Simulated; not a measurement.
## Electronic structure of AlNi5 in real space

Input file:

```
crystal:
  lattice:
    - [1.7858012605, -5.3055494633, 0.0]
    - [1.7858012605, 5.3055494633, 0.0]
    - [0.0, 0.0, 3.5368311476]
  atoms:
    - { symbol: Al, position: [0.5, 0.5, 0.5] }
    - { symbol: Ni, position: [0.0, 0.0, 0.0], spin: 0.3 }
    - { symbol: Ni, position: [0.6690710056, 0.3309289944, 0.0], spin: 0.34 }
    - { symbol: Ni, position: [0.8328550523, 0.1671449477, 0.5], spin: 0.35 }
    - { symbol: Ni, position: [0.1671449477, 0.8328550523, 0.5], spin: 0.35 }
    - { symbol: Ni, position: [0.3309289944, 0.6690710056, 0.0], spin: 0.34 }
basis:
  ecutwfc: 420
kpoints:
  mp_grid: { grid: [12, 12, 10] }
  band_path:
    path:
      - [[0.0, 0.0, 0.0], [-0.5, 0.5, 0.0], [-0.27832341, 0.72167659, 0.0]]
      - [[0.27832341, 0.27832341, 0.0], [0.0, 0.0, 0.0], [0.0, 0.0, 0.5], [0.27832341, 0.27832341, 0.5]]
      - [[-0.27832341, 0.72167659, 0.5], [-0.5, 0.5, 0.5], [-0.5, 0.5, 0.0]]
      - [[0.0, 0.0, 0.0], [0.0, 0.5, 0.0], [0.0, 0.5, 0.5], [0.0, 0.0, 0.5], [-0.5, 0.5, 0.5]]
    npoints: 14
hamiltonian:
  xc: pbesol
scf:
  occupations: { method: gaussian, width: 0.1 }
  n_extra_bands: 15
output:
  forces: true
  stress: true
  eigenvalues: true
  populations: true
  dos: { projected: true, de: 0.02, nscf_kmesh: { grid: [15, 15, 12] } }
  bader: true
  write_density: true
  write_potential: true
  elf: true
  volumetric_format: npy
magnetization:
  spin_polarized: true
```

Run with:

```sh
dft run input.yaml --threads 4 --pin off --max-ram 8192MiB --backend cpu --events-out ev --progress --plain --runs-dir out
```

Below, planes, directions and counts refer to the conventional cell (a = 3.57 Å, b = 10.61 Å, c = 3.54 Å, α = 90.00°, β = 90.00°, γ = 90.00°).

Space group Cmmm; a structure generated by program, which may or may not match a known phase; computed pressure about −8 GPa in this cell; spin-polarised.

These are results of an electronic-structure code, DFT PBEsol, scalar-relativistic, plane waves, PAW, not measurements.

The density is the valence pseudo-density of a PAW calculation; it isn't the true density close to the nuclei.

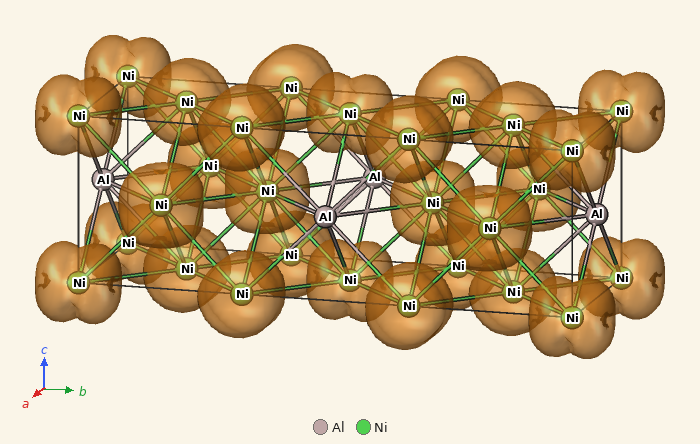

Figure 1. Isosurface of the spin density (up minus down) at +0.006 e/Å³ (orange), seen slightly off an axis. Sticks mark near contacts.

### Where is the spin, and how is it ordered?

The largest spin moments sit on Ni: +0.3 μB (×4) in one cell of 12 atoms, with smaller moments on other sites: Ni (up to +0.30 μB): parallel main moments (a ferromagnetic arrangement) in this solution. The cell of the calculation (6 atoms) carries 1.3 μB of net spin moment.

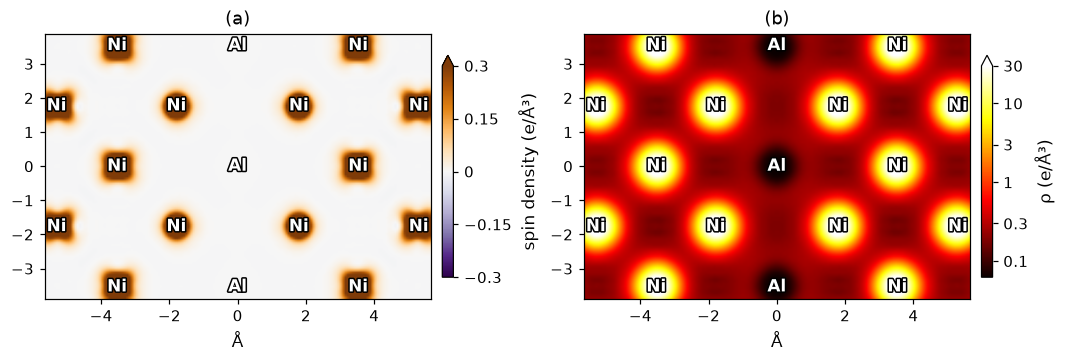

Figure 2. (a) spin density; (b) valence electron density on the (100) plane of the conventional cell.

### Interpret the plot.

- The plane passes through Al and Ni nuclei.
- Al–Ni (2.52 Å): the density is about 0.29 e/Å³ at the midpoint.
- Between the atoms the lowest density in this plane is 0.16 e/Å³.

### Does the calculation give a band gap?

It is metallic or semimetallic at this level of theory: no gap opens.

### Which way does charge flow, and how much by Bader's partition?

Electrons move from Al towards Ni. Bader charges: Al +1.87 and Ni −0.60 to −0.32 e.

The PBEsol single point behind this (6 atoms in its input) took 2.3 min of wall time on 4 threads of Intel Xeon at 2.7 GHz, with a peak memory of 1.8 GiB. The host was shared, so the time is rough. The program was a development build.
